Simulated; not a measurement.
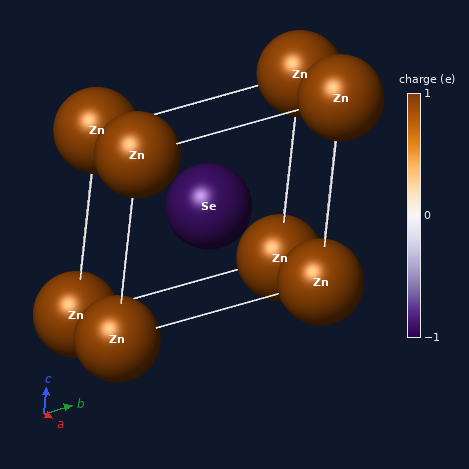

View slightly off an axis, drawn as a spheres-only model. Atoms at the boundary of the simulation cell (the box) are drawn once for each face, edge or corner they touch. The atoms of this ZnSe cell are coloured by their Bader charge.

Computational set-up: DFT, PAW plane waves, r2SCAN, a 500 eV plane-wave basis, an 11×11×11 sampling of the Brillouin zone, Fermi-Dirac smearing of 0.1 eV, no spin polarisation.

**Give the charges by element.**

Most positive: Zn; most negative: Se. Charges: about Zn +0.9 e; Se -0.9 e.

About the cell: it is a generated cell, made by putting these elements into a known structure type (the compound may or may not exist in this form), and it is unrelaxed. The program was used for an electronic-structure calculation on it.

The run behind this (2 atoms in its input) took 21 s (wall time) on one thread (processor not recorded). The program was a development build.
